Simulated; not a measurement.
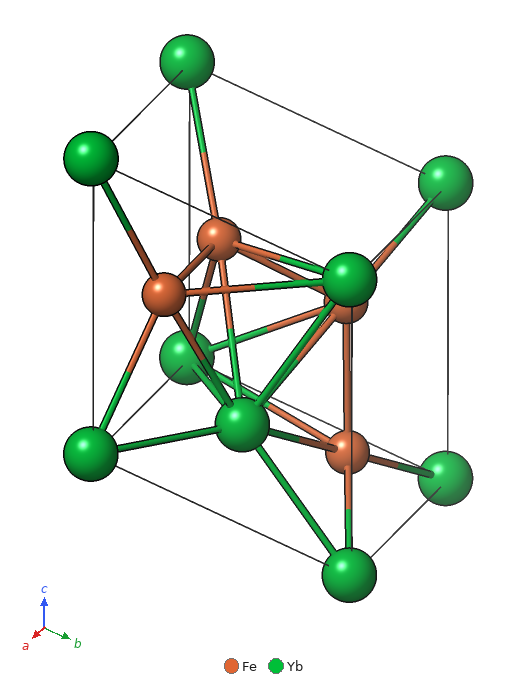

Ball-and-stick drawing of the structure, looking slightly off an axis. The lines enclose the cell (the run's own, in a reduced setting); boundary atoms appear with their images.

```xyz
6
Lattice="0.0017 -3.6115 3.6193 -3.6432 3.6195 0.0063 -0.0086 -3.6343 -3.6421" Properties=species:S:1:pos:R:3 pbc="T T T"
Fe   -2.7647    0.8692    0.9842
Fe   -2.7305   -0.9466   -0.8872
Fe   -0.8368   -4.5261    1.0045
Fe   -0.9199   -2.7051   -0.9533
Yb   -3.5857   -3.5753   -0.0622
Yb   -1.7728   -1.7942    1.9292
```

The numbers come from DFT, PAW plane waves, PBE+U, using wavefunction cutoff 420 eV, k-points about 0.38 Å⁻¹ apart, Fermi-Dirac smearing of 0.15 eV, U_eff = 6.12 eV on Fe d, U_eff = 5.32 eV on Yb f, collinear spins. The state is antiferromagnetic. The pressure of the cell is 28 GPa.

Question: What net charge does each kind of atom have (Bader)?

Answer: Yb +0.92 e; Fe -0.46 e.

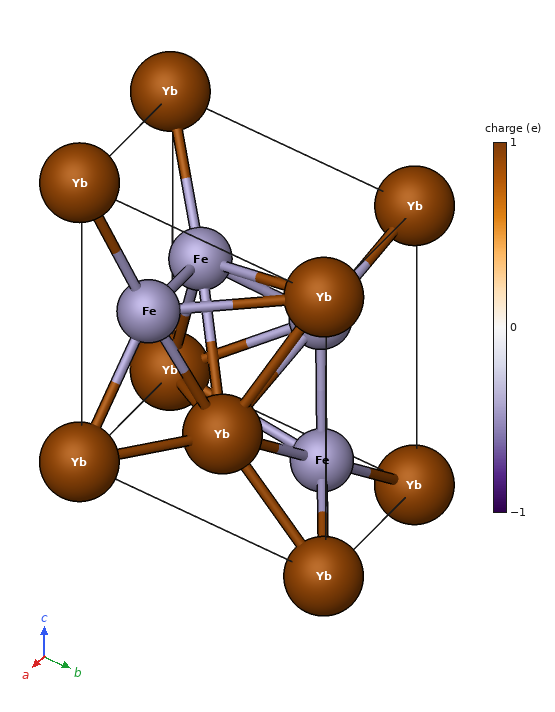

The atoms coloured by those charges.

Note that this is a known structure type with the cell strained and the atoms shaken on purpose, and that it hasn't been relaxed. It went into a calculation with the program.

At this level of theory the cell isn't at rest (compressed, at 28 GPa and force components up to 1.1 eV/Å), so its distances can differ from those at equilibrium, the more so the softer the solid, and its magnetic state may change on relaxation.

Timing: the run behind this (6 atoms in its input) needed 2.6 min (wall time) on one thread (processor not recorded). The program was a development build.
